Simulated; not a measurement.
System: AlGaN₂, space group P4/mmm, 4 atoms in the cell.

Space group P4/mmm (No. 123). a = 2.923 Å, b = 2.923 Å, c = 4.137 Å, α = 90.00°, β = 90.00°, γ = 90.00°
```csv
atom,site,symmetry,x,y,z
Al,1a,4/mmm,0.0000,0.0000,0.0000
N,1b,4/mmm,0.0000,0.0000,0.5000
Ga,1d,4/mmm,0.5000,0.5000,0.5000
N,1c,4/mmm,0.5000,0.5000,0.0000
```

Level of theory: DFT, PBE, plane waves, PAW, no spin polarisation, 8×8×6 k mesh, 420 eV cutoff.

Predict the main features of the band structure. The path is Γ–X–M–Γ–Z–R–A–Z|X–R|M–A.

The material is gapped. The gap along this path is 1.18 eV and indirect, from the valence-band top at R to the conduction-band bottom at M; the smallest direct gap is 2.32 eV, at Γ. The top valence level at R is a single band, not degenerate (spin aside). The next level lies only 0.09 eV lower. The direct gaps are 7.02 eV at Z, 5.28 eV at R and 2.32 eV at Γ.

The cell is at 7 GPa in this functional.

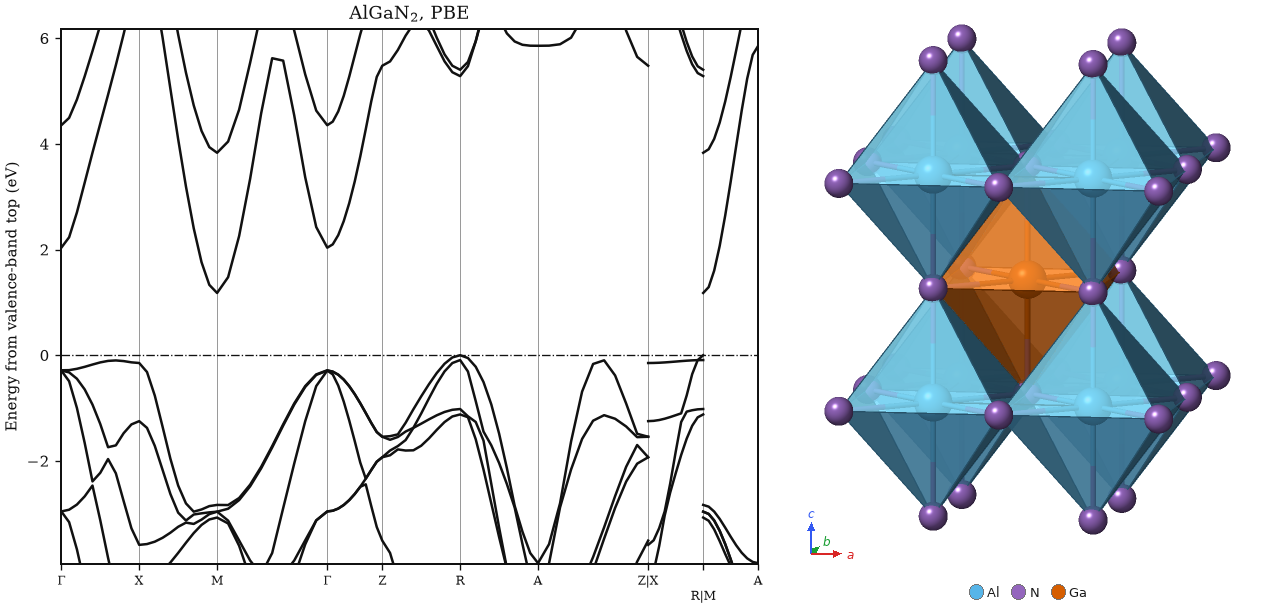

Band structure, beside the structure. Energies are counted from the top of the valence band.

Cost: the PBE band structure behind this (4 atoms in its input) needed 2.1 s on 2 threads of AMD EPYC 7R43 (Zen 3), with a peak memory of 0.39 GiB. The host was shared, so the time is rough. The program was a development build.
